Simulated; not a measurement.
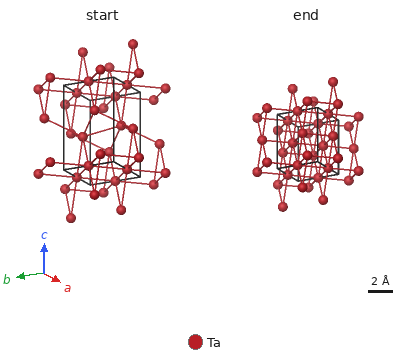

The structure of solid Ta (a generated structure, set up in Cmme) (coarse preliminary run) before (left) and after (right) a relaxation, at one scale.

A ball-and-stick model of the cell of the calculation, seen from a free direction.

The calculation used an electronic-structure code, DFT PBE, scalar-relativistic, plane waves, PAW. Settings: plane-wave cutoff 420 eV; k-point mesh 4 × 4 × 2; occupations gaussian; smearing width 0.1 eV; no spin polarisation; cell and atoms relaxed; force threshold 0.04 eV/Å; at most 70 steps.

> Describe what moved and what it gained.

The largest moves relative to the cell, 0.43 Å, are those of Ta atoms. The drawn cell changes as follows: a = b 4.915 → 4.003 Å (−18.6 %), c 7.673 → 4.918 Å (−35.9 %), γ 90.0° → 87.3°; the volume changes by −57.5 %. Among the contacts that change: Ta–Ta 4.832 → 2.854 Å, Ta–Ta 3.728 → 2.762 Å, Ta–Ta 3.725 → 2.897 Å, Ta–Ta 3.610 → 2.854 Å. New near contacts form: Ta–Ta (4.83 → 2.85 Å). Bond angles that change, for instance: Ta–Ta–Ta 137.7° → 180.0°, Ta–Ta–Ta 82.4° → 59.5°, Ta–Ta–Ta 139.9° → 120.5°. The space group (tolerance 0.01 Å) goes from Cmme (No. 67) to Cmmm (No. 65). The energy falls by 3979 meV per atom in 12 accepted moves (13 points after the start). The largest force component goes from 0.44 to 0.00077 eV/Å. Pressure: −21.75 GPa at the start and −0.03 GPa at the end. The SCF was repeated once at an unchanged geometry on a basis and grid sized afresh for the cell, which shifted the energy by 0.9 meV per atom at most.

Limits of the set-up: the k-point mesh may be coarse for a cell with partly filled bands.

Timing: the PBE cell relaxation behind this (4 atoms in its input) took 45 s of wall time on one thread of Arm Neoverse V2, with a peak memory of 0.41 GiB. Launch command: `dft run input.yaml --threads 1 --pin off --max-ram 2560MiB --backend cpu --events-out ev --progress --plain --runs-dir out`. The host was shared with other jobs. The program was a development build.
